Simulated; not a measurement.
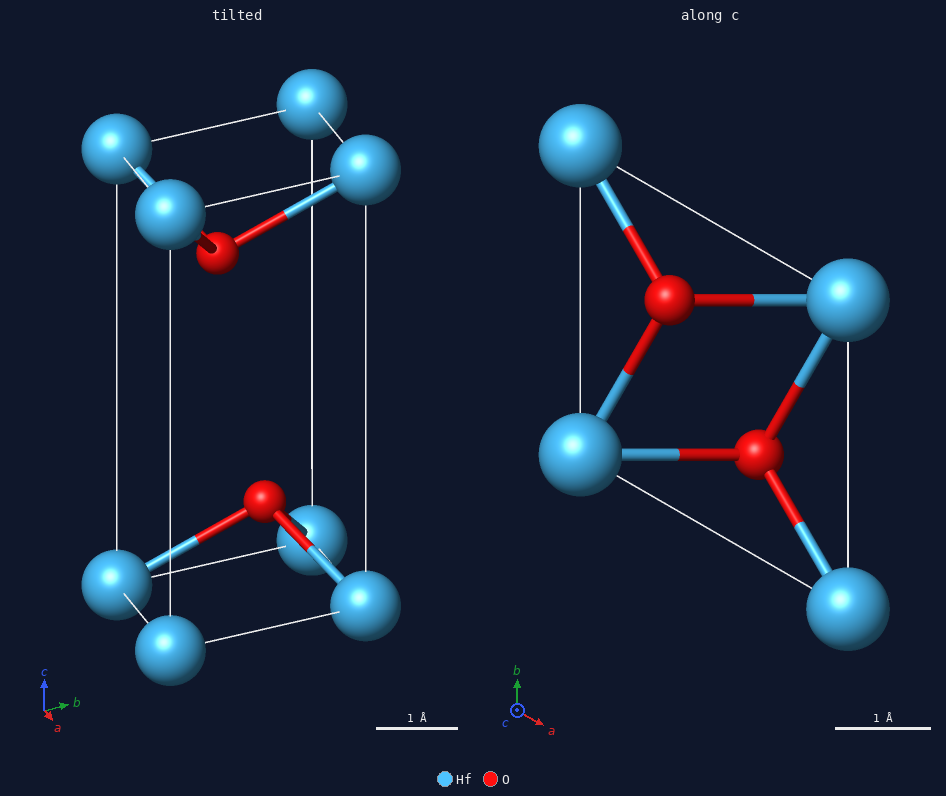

View slightly off an axis and along the c axis, drawn as a ball-and-stick model. The conventional unit cell is outlined; an atom on or near a face, edge or corner is repeated at each equivalent position. Cell: a = 3.25 Å, b = 3.25 Å, c = 5.60 Å, α = 90.00°, β = 90.00°, γ = 120.00°.

The structure comes from a structure type filled with these elements by a generator (whether the compound takes this form wasn't checked). Earlier steps of the study may have refined or changed the cell and positions. It was run through an electronic-structure code as a DFT input.

What is this?

Its composition is HfO2. The lattice is primitive hexagonal and the space group P-3m1 (No. 164). The arrangement is known as cadmium iodide (CdI₂, 1T) type. With Z = 1, the cell contains 1 Hf, 2 O. Hf is surrounded by six O in a distorted octahedral arrangement at about 2.1 Å. O bonds to three Hf in a trigonal pyramidal arrangement at about 2.1 Å. Some metal-metal contacts may not be counted. The contacts within bonding distance build HfO2 layers parallel to (001).

Run with an electronic-structure code, DFT PBE, scalar-relativistic, plane waves, PAW and these settings: a 420 eV plane-wave basis, a 12×12×6 k-point mesh, Gaussian smearing of 0.05 eV, no spin polarisation.

Classify it as metallic or gapped, with the value.

An insulator at this level, with a gap of 4.76 eV, indirect.

What does a Bader analysis give?

Hf +2.60 e; O -1.30 e.

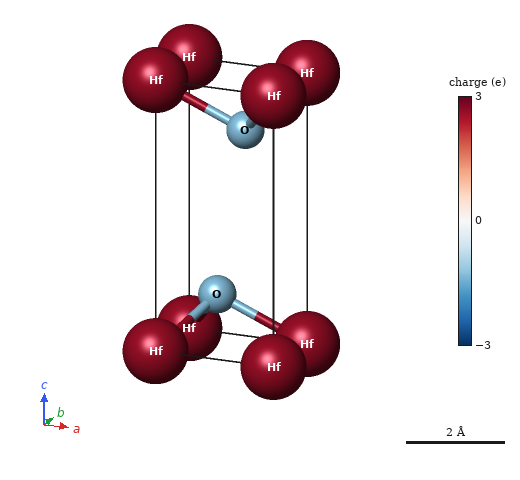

The atoms coloured by those charges. The run's cell of 3 atoms is drawn.

Do the forces and the stress vanish for this geometry?

Yes. All forces vanish to within 0.01 eV/Å. The pressure is 0.0 GPa, close to zero.

Timing: the PBE single point behind this (3 atoms in its input) took 24 s on 2 threads of Arm Neoverse V2, with a peak memory of 0.5 GiB. Launch command: `dft run input.yaml --threads 2 --pin off --max-ram 2662MiB --backend cpu --events-out ev --progress --plain --runs-dir out`. The host was shared with other jobs. The program was a development build.
